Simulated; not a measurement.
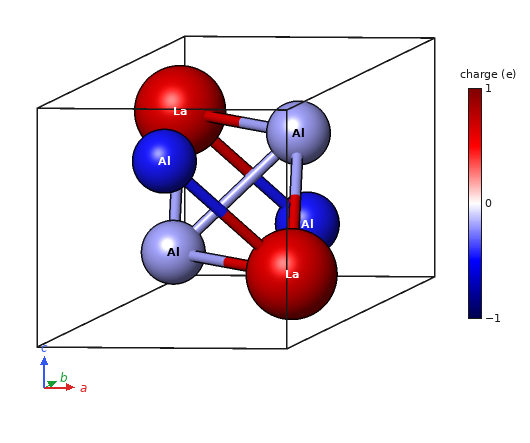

We look at a ball-and-stick model of the crystal slightly off an axis. Thin lines show the simulation cell, with boundary atoms drawn in all their periodic places. The atoms of this LaAl₂ cell are coloured by their Bader charge.

The calculation used an electronic-structure code, DFT, PAW plane waves, PBE, spin-orbit, with a cutoff energy of 420 eV, 5×5×5 k-points, Fermi-Dirac smearing of 0.1 eV, no moments seeded, so the run stays non-magnetic, spinor wavefunctions. The pressure of the cell is 12 GPa.

**Describe the charge distribution among the elements.**

Most positive: La; most negative: Al. Charges: about La +0.6 e; Al -0.5 to -0.2 e.

The model is a generated cell, made by putting these elements into a known structure type (the compound may or may not exist in this form); its atoms and cell weren't optimised. It went into a calculation with the program.

At this level of theory the cell isn't at rest (compressed, at 12 GPa), so its distances can differ from those at equilibrium, the more so the softer the solid.

Timing: the run behind this (6 atoms in its input) took 87 s of wall time on 2 threads (processor not recorded). The program was a development build.
